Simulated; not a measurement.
A series of calculations on Si$_{48}$C$_{47}$

Part 1: Relaxation

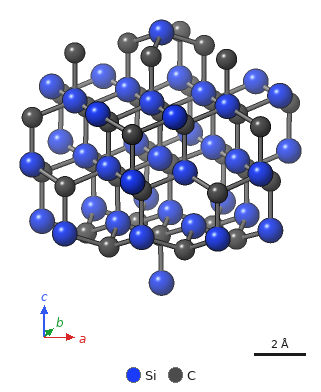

Starting structure of a defect cell of composition Si48C47 (cell charge −2). A ball-and-stick model of the atoms within 5.8 Å of the atom that moves most (axes of the cell of the calculation (origin shifted)), seen slightly off an axis.

Theory: DFT, PBEsol, PAW, plane waves.

(plane-wave cutoff 420 eV; k-point mesh 1 × 1 × 1; mesh shifted by (0.25, 0.25, 0.25); collinear spin; atoms relaxed in a fixed cell; force threshold 0.03 eV/Å; at most 80 steps)

```
CELL_PARAMETERS angstrom
9.23420 0.00000 0.00000
0.00000 10.66274 0.00000
0.00000 0.00000 10.07595
ATOMIC_POSITIONS crystal
Si 0.00324 0.00114 0.49984
Si 0.33578 0.00145 0.50098
Si 0.16653 0.25055 0.50072
Si 0.00314 0.50105 0.49539
Si 0.66668 0.99833 0.50188
Si 0.50205 0.25032 0.49602
Si 0.32973 0.49658 0.49934
Si 0.16264 0.75139 0.50269
Si 0.83278 0.25010 0.50300
Si 0.66768 0.50381 0.49893
Si 0.49946 0.75170 0.49896
Si 0.83102 0.75002 0.49700
Si 0.99808 0.16170 0.25081
Si 0.33320 0.16897 0.24764
Si 0.16774 0.41466 0.24967
Si 0.99930 0.66510 0.25301
Si 0.66617 0.16961 0.25335
Si 0.49828 0.41792 0.24951
Si 0.33312 0.66633 0.24950
Si 0.16469 0.91584 0.25318
Si 0.83450 0.41654 0.24497
Si 0.66858 0.66543 0.25102
Si 0.50235 0.91182 0.25037
Si 0.83321 0.91637 0.25180
Si 0.16202 0.08632 0.74887
Si 0.99902 0.33182 0.74885
Si 0.49919 0.08291 0.74961
Si 0.33528 0.33486 0.75168
Si 0.16703 0.58500 0.74987
Si 0.99791 0.83309 0.74799
Si 0.83649 0.08266 0.74919
Si 0.66673 0.33584 0.75009
Si 0.49943 0.58449 0.74610
Si 0.33219 0.83152 0.75354
Si 0.83427 0.58457 0.74960
Si 0.66507 0.83550 0.75149
Si 0.00150 0.99831 0.99997
Si 0.33284 0.00357 0.00238
Si 0.16891 0.25202 0.99721
Si 0.99911 0.50097 0.99698
Si 0.66808 0.00126 0.99973
Si 0.50091 0.25059 0.99826
Si 0.33617 0.50210 0.99990
Si 0.16735 0.74804 0.00112
Si 0.83249 0.24994 0.99980
Si 0.66661 0.49934 0.00312
Si 0.50049 0.75098 0.00170
Si 0.83482 0.75025 0.00079
C 0.00013 0.00589 0.18432
C 0.33550 0.00110 0.18785
C 0.16917 0.25224 0.18643
C 0.00663 0.50265 0.18751
C 0.66547 0.00260 0.18270
C 0.49948 0.25478 0.18698
C 0.33028 0.50308 0.18855
C 0.16903 0.74799 0.18726
C 0.83395 0.25004 0.18726
C 0.66450 0.50218 0.18705
C 0.49906 0.74803 0.18598
C 0.83017 0.75027 0.18905
C 0.99866 0.99896 0.68639
C 0.33421 0.00164 0.68990
C 0.16656 0.25021 0.68603
C 0.00649 0.50168 0.69078
C 0.66351 0.00116 0.68617
C 0.49987 0.24558 0.68936
C 0.33301 0.49701 0.68651
C 0.17076 0.74988 0.68879
C 0.83320 0.24988 0.69118
C 0.66917 0.50263 0.68730
C 0.49783 0.74760 0.68716
C 0.83402 0.74995 0.68834
C 0.99816 0.16555 0.43768
C 0.33367 0.16530 0.43541
C 0.16323 0.41884 0.43578
C 0.99508 0.66622 0.43908
C 0.66661 0.16592 0.43686
C 0.33016 0.66733 0.44342
C 0.16882 0.91671 0.43838
C 0.83371 0.41794 0.44109
C 0.66756 0.66293 0.43572
C 0.50219 0.92006 0.43826
C 0.83288 0.91511 0.43952
C 0.16688 0.08529 0.93656
C 0.99924 0.33118 0.93934
C 0.49931 0.08747 0.94043
C 0.33345 0.33074 0.93713
C 0.16956 0.58230 0.93534
C 0.00356 0.83148 0.93812
C 0.83156 0.08481 0.93912
C 0.66383 0.33290 0.93770
C 0.50230 0.58557 0.93789
C 0.33381 0.83317 0.93954
C 0.83603 0.58386 0.93780
C 0.66671 0.83461 0.93703
```

### What does the optimiser find from here?

Over 9 accepted moves (11 points after the start) the energy falls by 2.170 eV per cell of the calculation. The largest force component goes from 2.4 to 0.022 eV/Å. The line search rejected the trial step at point 8 of the run, counted from 0. 1 step only repeated the SCF at the same geometry. Si7 moves most: 0.26 Å along [3 −1 −1]. Largest moves by element: Si 0.26 Å, C 0.09 Å. The lattice vectors keep their values. Among the contacts that change: Si6–Si10 3.106 → 2.686 Å, Si7–Si10 3.122 → 2.746 Å, Si6–Si7 3.071 → 2.732 Å, Si7–Si18 3.076 → 2.748 Å. Among the angles between lasting bonds that change: C74–Si6–C77 109.5° → 101.1°, C67–Si7–C75 111.0° → 102.7°, C75–Si7–C78 109.0° → 102.4°.

History of the run:

| step | E − E(0), meV/atom | largest force component, eV/Å | note |
| --- | --- | --- | --- |
| 0 | 0.00 | 2.3640 |  |
| 1 | -15.58 | 1.2700 |  |
| 2 | -21.56 | 0.4619 |  |
| 3 | -22.59 | 0.1490 |  |
| 4 | -22.67 | 0.0431 |  |
| 5 | -22.70 | 0.1127 |  |
| 6 | -22.74 | 0.0888 |  |
| 7 | -22.78 | 0.1570 |  |
| 8 | -22.77 | 0.1530 | rejected |
| 9 | -22.82 | 0.1147 |  |
| 10 | -22.84 | 0.0224 |  |
| 11 | -22.84 | 0.0224 | same geometry, SCF repeated |

After the run, drawn alike:

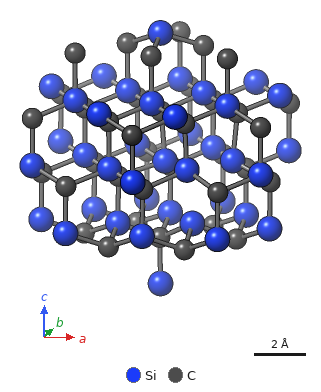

Limits of the set-up: the cell is charged, on a uniform background, and energies carry no finite-size correction.

Part 2: Relaxation

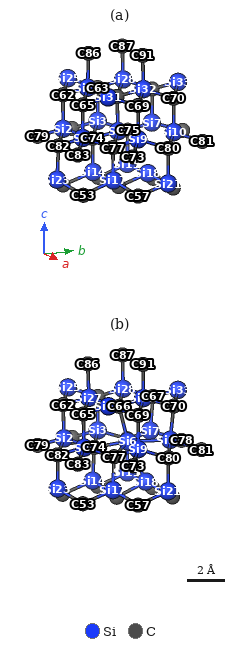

The structure of a defect cell of composition Si₄₈C₄₇ (cell charge −2) before (top) and after (bottom) a relaxation, at one scale.

A ball-and-stick model of the atoms within 5.0 Å of the atom that moves most (axes of the cell of the calculation (origin shifted)), seen slightly off an axis.

Theory: DFT, PBEsol, PAW, plane waves. Settings: plane-wave cutoff 420 eV; k-point mesh 1 × 1 × 1; mesh shifted by (0.25, 0.25, 0.25); no spin polarisation; atoms relaxed in a fixed cell; force threshold 0.03 eV/Å; at most 80 steps.

What changed between the two?

Over 9 geometry steps the energy falls by 2.815 eV per cell of the calculation. The largest force component goes from 2.4 to 0.0092 eV/Å. The atom that moves furthest is a Si atom (0.59 Å roughly along [0 3 −1]). By element the largest moves are Si 0.59 Å, C 0.15 Å. The cell doesn't change. Among the contacts that change: Si–Si 3.106 → 2.460 Å, Si–Si 3.071 → 2.467 Å, Si–Si 3.060 → 2.564 Å, Si–Si 3.066 → 3.526 Å. New near contacts form: Si–Si (3.07 → 2.47 Å), Si–Si (3.11 → 2.46 Å). Bond angles that change, for instance: C–Si–C 109.5° → 91.1°, C–Si–C 108.4° → 94.1°, Si–C–Si 108.9° → 122.9°.

Limits of the set-up: the cell is charged, on a uniform background, and energies carry no finite-size correction.

Part 3: Defect

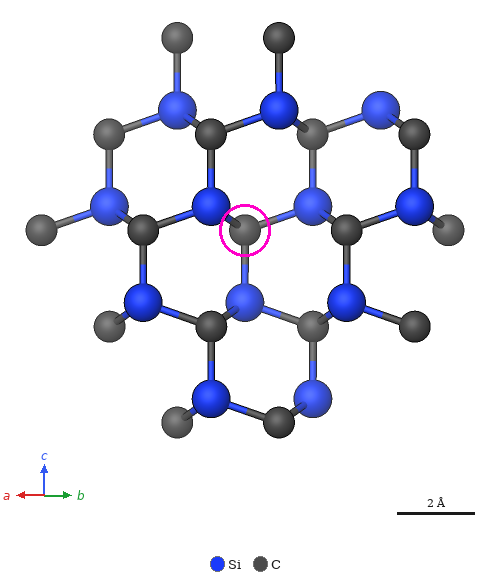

Perfect SiC. Style: ball-and-stick. Shown: the atoms within 5.4 Å of one point, in a slice 3.4 Å thick across the line of sight, along [110].

All numbers below come from DFT, PBEsol, PAW, plane waves. Settings: plane-wave cutoff 420 eV; k-point mesh 1 × 1 × 1; mesh shifted by (0.25, 0.25, 0.25); collinear spin. Fermi-Dirac smearing of 0.01 eV. A uniform background neutralises the charged cell. The axes drawn are those of the host's conventional cell.

A carbon atom is taken out (a vacancy) at the ringed place, in charge state −3. The supercell has 96 sites, and the atoms are relaxed at the host's cell.

How do the neighbours respond?

Answer. Around the empty C site the host had 4 Si at 1.88 to 1.89 Å; after relaxation the nearest atoms are 4 Si at 1.57 to 1.76 Å. Of the host's atoms, a silicon atom moves furthest from its site, by 0.34 Å. The cell's net moment is 1.00 μB.

The relaxed defect, seen from the same direction:

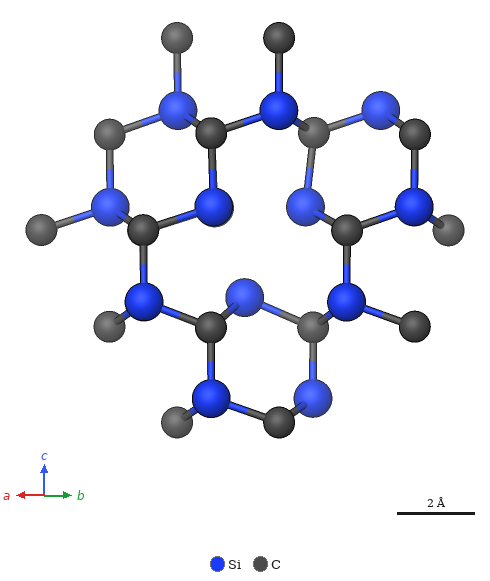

Limits of the set-up: the cell is charged, on a uniform background, and energies carry no finite-size correction.

Timing: 3 timed runs behind this (inputs of 95 atoms) needed 9 to 16 s of wall time each, on one NVIDIA GB300 GPU, with 32 threads of Arm Neoverse V2. Launch command: `dft run in.yaml --threads 32 --pin off --max-ram 171000MiB --runs-dir r --events-out ev --progress --plain --backend cuda --devices 0,`. The machines were shared, so the times are rough. The program was a development build.
